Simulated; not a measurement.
## Run report: MgS, phonon calculation (part 2 of 2)

The same run, continued: MgS (P6₃mc, 8 atoms in the cell); DFT PBE+D3(BJ), scalar-relativistic, plane waves, PAW, no spin polarisation; cutoff 420 eV, 6×6×2 k-mesh, fixed occupations. The structure was made by a generator, so it may or may not be a known phase.

Geometry of the input (Å; fractional positions):
```
3.9913  0.0000  0.0000
-1.9956  3.4565  0.0000
0.0000  0.0000  12.9121
Mg 0.6667  0.3333  0.0382
Mg 0.0000  0.0000  0.2873
Mg 0.0000  0.0000  0.7873
Mg 0.3333  0.6667  0.5382
S  0.6667  0.3333  0.2269
S  0.0000  0.0000  0.9765
S  0.0000  0.0000  0.4765
S  0.3333  0.6667  0.7269
```

Output, continued:
```
--- Phonons (Γ-DFPT): 8 representative perturbations + reference, on 26 of 72 k-points (Σ response iterations 24) ---
  k mesh reduced under 2 symmetry operations, with k and −k counted as one. Each operation leaves every solved perturbation unchanged. A smaller set is not considered because the run solves the response to a homogeneous field
  ASR residual: 1.107e-4 → 0.000e0 eV/Å²; symmetrization residual: 1.043e-5 eV/Å²
  pairwise dispersion correction: d3bj (s6 = 1.0, s8 = 0.7875, a1 = 0.4289, a2_bohr = 4.4407), with the weights of each atom's references fixed at the reference crystal's, and the forces and stress that the weights' published response gives there kept as a pressure on the atom's counted neighbours (hamiltonian.dispersion)
  ASR residual per site (eV/Å²): 1.11e-4 1.06e-4 1.06e-4 1.11e-4 6.37e-5 4.77e-5 4.77e-5 6.37e-5
  Γ frequencies (cm⁻¹): 0.00 0.00 0.00 59.94 59.94 62.93 62.93 81.27 81.27 164.86 169.92 272.83 332.01 339.89 339.89 340.51 340.51 344.23 344.23 344.63 344.63 345.74 397.00 402.62
  ε∞ (high-frequency dielectric tensor):
        4.028666     0.000000    -0.000000
        0.000000     4.028666     0.000000
       -0.000000     0.000000     4.080900
  ε⁰ (static dielectric tensor: ions relaxed, cell fixed):
        6.414455    -0.000000    -0.000000
       -0.000000     6.414455     0.000000
       -0.000000     0.000000     6.696366
  ε⁰ − ε∞ (ionic part):
        2.385789    -0.000000    -0.000000
       -0.000000     2.385789     0.000000
       -0.000000     0.000000     2.615466
  softest optical mode at Γ: 59.94 cm⁻¹; the repairs (sum rule, projections) moved no ω² at Γ by more than (2.01 cm⁻¹)²
  Born effective charges Z* (e; rows j = field, columns β = displacement):
    site 0:
         1.88700    0.00000   -0.00000
        -0.00000    1.88700    0.00000
         0.00000    0.00000    1.86049
    site 1:
         1.86561   -0.00000    0.00000
        -0.00000    1.86561   -0.00000
        -0.00000   -0.00000    1.96251
    site 2:
         1.86561   -0.00000    0.00000
        -0.00000    1.86561    0.00000
        -0.00000    0.00000    1.96251
    site 3:
         1.88700    0.00000   -0.00000
        -0.00000    1.88700   -0.00000
         0.00000   -0.00000    1.86049
    site 4:
        -1.88233   -0.00000    0.00000
         0.00000   -1.88233   -0.00000
         0.00000    0.00000   -1.89717
    site 5:
        -1.87028   -0.00000   -0.00000
         0.00000   -1.87028   -0.00000
        -0.00000   -0.00000   -1.92583
    site 6:
        -1.87028   -0.00000   -0.00000
        -0.00000   -1.87028    0.00000
        -0.00000    0.00000   -1.92583
    site 7:
        -1.88233   -0.00000    0.00000
         0.00000   -1.88233    0.00000
         0.00000   -0.00000   -1.89717
  Z* charge neutrality: 2.348e-2 e pre-enforcement
  solved inside a basis spanned on kpoints, on 6×6×2 k-points, its susceptibility summed on 12×12×4: ε∞ is read to err by 1.5e-2, Z* by 1.7e-2 e (field_mesh: kpoints solves on kpoints); Z* is corrected for what the basis lacks
  optical modes at Γ without the LO–TO term, one row a degenerate level:
      ω (cm⁻¹)  modes    IR ((D/Å)²/amu)
         59.94      2             0.0000
         62.93      2             0.0000
         81.27      2             0.0034
        164.86      1             0.0000
        169.92      1             0.0000
        272.83      1             0.0479
        332.01      1            19.9277
        339.89      2             0.0000
        340.51      2            11.2515
        344.23      2             0.0000
        344.63      2            35.7474
        345.74      1             4.4254
        397.00      1             0.0000
        402.62      1             0.0000
  optical modes at Γ + LO–TO along q̂ = [1.0000, 0.0000, 0.0000]:
      ω (cm⁻¹)  modes    IR ((D/Å)²/amu)
         59.94      2             0.0000
         62.93      2             0.0000
         81.27      1             0.0017
         81.29      1             0.0006
        164.86      1             0.0000
        169.92      1             0.0000
        272.83      1             0.0479
        332.01      1            19.9277
        339.89      2             0.0000
        340.51      1             5.6258
        341.48      1             0.0067
        344.23      2             0.0000
        344.63      1            17.8737
        345.74      1             4.4254
        397.00      1             0.0000
        402.62      1             0.0000
        433.54      1            23.4938
  optical modes at Γ + LO–TO along q̂ = [0.0000, 1.0000, 0.0000]:
      ω (cm⁻¹)  modes    IR ((D/Å)²/amu)
         59.94      2             0.0000
         62.93      2             0.0000
         81.27      1             0.0017
         81.29      1             0.0006
        164.86      1             0.0000
        169.92      1             0.0000
        272.83      1             0.0479
        332.01      1            19.9277
        339.89      2             0.0000
        340.51      1             5.6258
        341.48      1             0.0067
        344.23      2             0.0000
        344.63      1            17.8737
        345.74      1             4.4254
        397.00      1             0.0000
        402.62      1             0.0000
        433.54      1            23.4938
  optical modes at Γ + LO–TO along q̂ = [0.0000, 0.0000, 1.0000]:
      ω (cm⁻¹)  modes    IR ((D/Å)²/amu)
         59.94      2             0.0000
         62.93      2             0.0000
         81.27      2             0.0034
        164.86      1             0.0000
        169.92      1             0.0000
        272.92      1             0.0056
        339.89      2             0.0000
        340.51      2            11.2515
        343.00      1             0.0723
        344.23      2             0.0000
        344.63      2            35.7474
        397.00      1             0.0000
        402.62      1             0.0000
        428.56      1            24.3231
--- Phonons (arbitrary-q DFPT): 2 irreducible q on the 2×2×1 mesh ---
  q = [0.0000, 0.0000, 0.0000] (star 1, of the zone-centre solve; hermiticity 1.22e-6, symmetrization 6.75e-7): -0.00 0.00 0.00 59.94 59.94 62.93 62.93 81.27 81.27 164.86 169.92 272.83 332.01 339.89 339.89 340.51 340.51 344.23 344.23 344.63 344.63 345.74 397.00 402.62
  q = [0.0000, -0.5000, 0.0000] (star 3, 12 solved perturbations on 26 of 72 k-point pairs; hermiticity 1.26e-6, symmetrization 1.69e-12): 77.69 90.02 95.81 104.43 105.59 119.37 145.32 149.64 249.74 250.48 280.58 289.49 334.86 335.41 338.81 339.65 340.15 340.31 342.33 343.26 344.05 352.20 353.98 359.32
  sum rule: each row above includes the acoustic sum rule's correction from the zone centre's row sums; it moved no ω² by more than (1.11 cm⁻¹)²
  mesh force constants: q→R imaginary residual 2.86e-17; ASR residual 1.107e-4 → 0.000e0 eV/Å²; symmetrization residual 7.994e-15 eV/Å²
  interpolated dispersion: 76 rows × 24 modes
  density of states and harmonic sums: on the 18×18×5 q-mesh, interpolated from the force constants of a 2×2×1 supercell (with the dipole–dipole term)
  largest difference from the sums on the solved wave vectors: F 1.09e-1 eV, S 1.74e-4 and C_V 6.42e-5 eV/K
  zero-point energy: 0.370233 eV/cell   skipped modes (ω ≤ 0): 3   left out of the sums: 7.72e-5 of the cell's modes: C_V's classical limit lies that fraction below 3 k_B per atom; for a crystal, a wire or a layer, F and S can be off by more, and a phonons.interpolated_qmesh denser along its periods is the remedy for the sampling
```

File phthermo.tsv:
```
# format = dft-phthermo/1
# interpolated_qmesh = 18 18 5
# force_constants_supercell = 2 2 1
# fixed_weight_pressure_dispersion = d3bj
# dispersion_damping = {"method":"d3bj","s6":1.0,"s8":0.7875,"a1":0.4289,"a2_bohr":4.4407}
# non_analytic_term = included (the dipole-dipole term of the run's Born effective charges and high-frequency dielectric tensor (where they are solved with the displacements' responses and are means over more operations than the force constants, of those that the k mesh gives, averaged as the force constants are; where they are of points inside a basis, what they differ from the k mesh's own by stays in what lies between the sampled wave vectors) is in the interpolated dynamical matrix, and no dipole-quadrupole or higher term is, so what lies between sampled wave vectors stays as converged as the mesh, the term itself as its tensors are in theirs, and near GAMMA the transverse optical and acoustic branches of a crystal with a site that is no centre of inversion can stay off; a row of a path at GAMMA holds the limit along its piece of the path (the whole path, where it does not jump; a piece that never leaves GAMMA stands at zero macroscopic field), a row of a mesh at GAMMA stands at zero macroscopic field with that point's weight, and on a cell with vacuum the term is the periodic stack's, or with phonons.isolated the sheet's or wire's own, and can move a branch further from a solve)
# zero_point_energy_ev = 3.7023348555e-1
# n_skipped_modes = 3
# share_of_modes_left_out = 7.7160493827e-5
# rigid_motions_known_by = declared
# t_k	f_vib_ev	s_ev_per_k	c_v_ev_per_k
0.0000	3.7023348555e-1	0.0000000000e0	0.0000000000e0
100.0000	3.4823652056e-1	5.9967007335e-4	8.8664876365e-4
200.0000	2.4453399499e-1	1.4541564855e-3	1.5548050824e-3
300.0000	6.3353935009e-2	2.1400996958e-3	1.8065551387e-3
400.0000	-1.7849840193e-1	2.6763509733e-3	1.9131878818e-3
500.0000	-4.6850246240e-1	3.1096031371e-3	1.9664670722e-3
600.0000	-7.9803727874e-1	3.4710273328e-3	1.9965344769e-3
700.0000	-1.1609766200e0	3.7802919292e-3	2.0150629285e-3
800.0000	-1.5527886832e0	4.0502146986e-3	2.0272529815e-3
900.0000	-1.9700012812e0	4.2895062344e-3	2.0356863394e-3
1000.0000	-2.4098757372e0	4.5043179395e-3	2.0417569343e-3
```

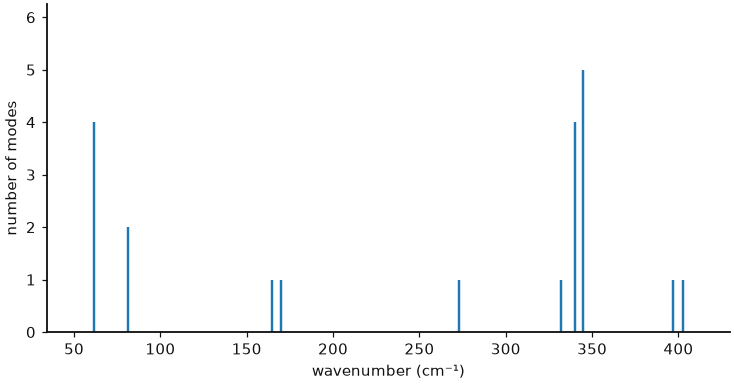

**Figure 1.** Optical phonons at the zone centre (no LO–TO term); neighbouring modes closer than 3 cm⁻¹ are counted in one stick. 21 modes from 60 to 403 cm⁻¹, none imaginary.

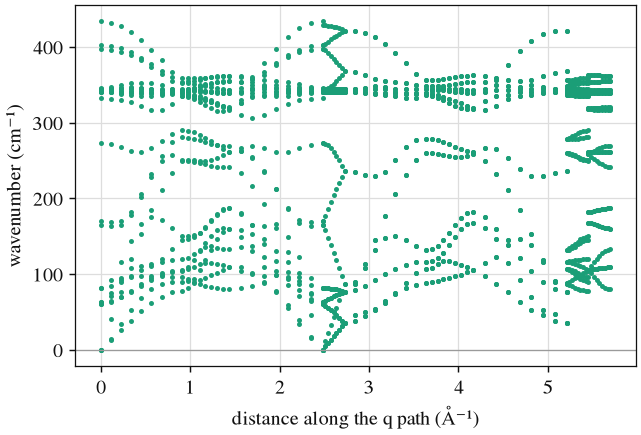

**Figure 2.** Phonon frequencies along the path of the input (imaginary ones negative). The highest is 434 cm⁻¹; no branch is clearly imaginary on this path.

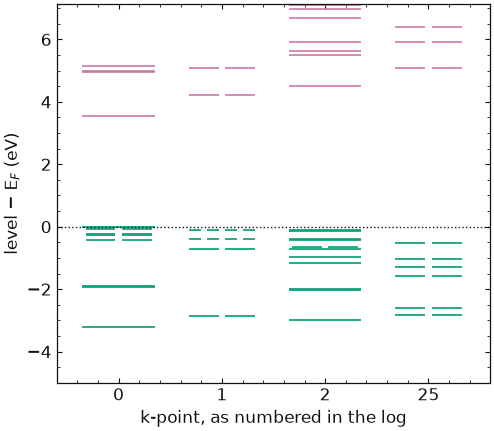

**Figure 3.** Kohn–Sham levels near the Fermi level (dotted) at the few k-points that the log prints; levels within 0.02 eV of each other stand side by side. Among these points the highest filled and lowest empty levels are 3.56 eV apart, which is the gap on the mesh.

Results in brief:

```csv
quantity,value
outcome,converged
space group (tolerance 0.01 Å),P6₃mc (186)
electrons treated,64
free energy,−11317.0790 eV
Fermi energy,3.337 eV
gap on the k-point mesh,3.56 eV
"ε∞ (xx, yy, zz)","4.03, 4.03, 4.08"
Born charges (mean of the diagonal),"Mg2, Mg3 (1.90 e); all 4 S atoms (−1.89 e); Mg1, Mg4 (1.88 e)"
hardware,"1 thread of Intel Xeon @ 2.50GHz (Skylake/Cascade Lake), 189 GiB of memory available, shared host"
wall time,20 min
peak memory,1.2 GiB
```

Notes on the run: the k-point mesh is coarse for the field response.
